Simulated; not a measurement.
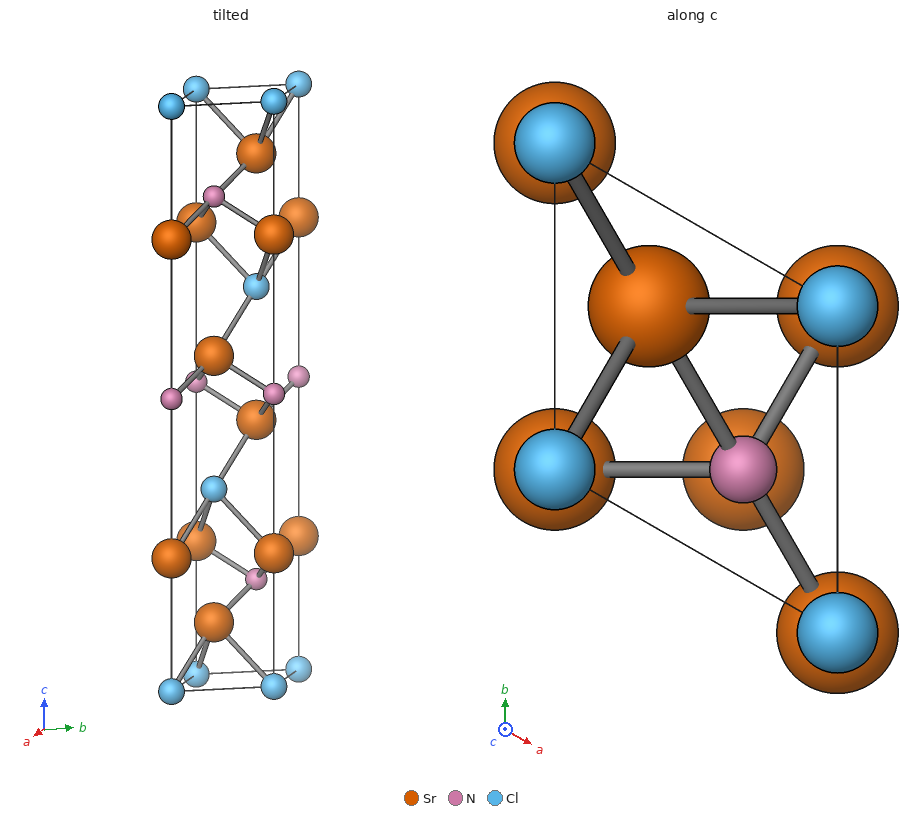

The crystal in a ball-and-stick representation, seen slightly off an axis and along the c axis. The conventional unit cell is outlined; an atom on or near a face, edge or corner is repeated at each equivalent position. Cell: a = 3.86 Å, b = 3.86 Å, c = 21.46 Å, α = 90.00°, β = 90.00°, γ = 120.00°.

Origin: a generated cell, made by putting these elements into a known structure type (the compound may or may not exist in this form); unrelaxed. It was the input of a calculation with the program.

Q: Describe the arrangement of the atoms.

A: Formula: Sr₂NCl. The structure has R-3m (No. 166) symmetry and a rhombohedral (trigonal R) lattice. Content of the cell: 6 Sr, 3 N, 3 Cl (Z = 3). Around each Sr lie three N and three Cl in a distorted octahedral arrangement (about 2.6 Å to N, 3.2 Å to Cl). Each N atom is coordinated by six Sr in a distorted octahedral arrangement at about 2.6 Å. About every Cl there are six Sr at about 3.2 Å. The bonds build a three-dimensional framework.

Level of theory and settings: DFT, PAW plane waves, r2SCAN, plane waves to 500 eV, k-points about 0.25 Å⁻¹ apart, Fermi-Dirac smearing of 0.051 eV, no spin polarisation.

Q: Predict the gap.

A: A semiconductor at this level, with a gap of 2.39 eV on the k-mesh.

Q: How are the electrons shared out in a Bader analysis?

A: Sr +1.44 e; N -2.01 e; Cl -0.87 e.

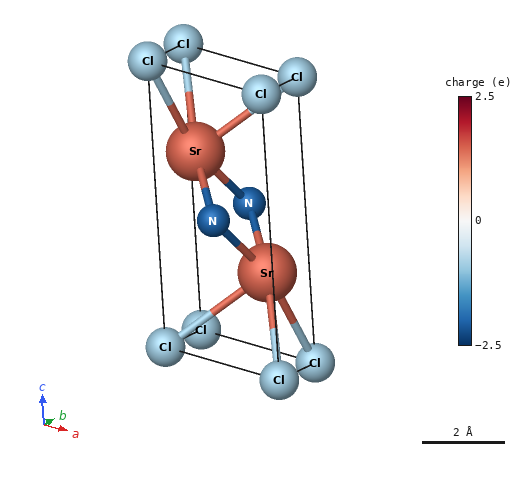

The atoms coloured by those charges. The run's cell of 4 atoms is drawn, so axes and origin can differ from the first picture.

Q: Is the structure in equilibrium?

A: No. The largest force is 0.62 eV/Å, on Sr. The pressure is 0.6 GPa, so the cell would expand.

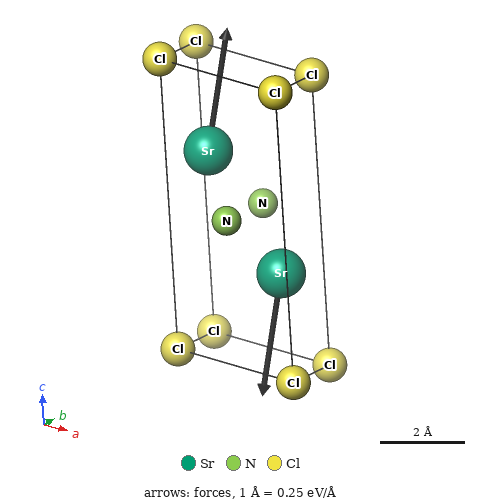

The forces as arrows. The run's cell of 4 atoms is drawn, so axes and origin can differ from the first picture.

Cost: the run behind this (4 atoms in its input) took 26 s (wall time) on one thread (processor not recorded). The program was a development build.
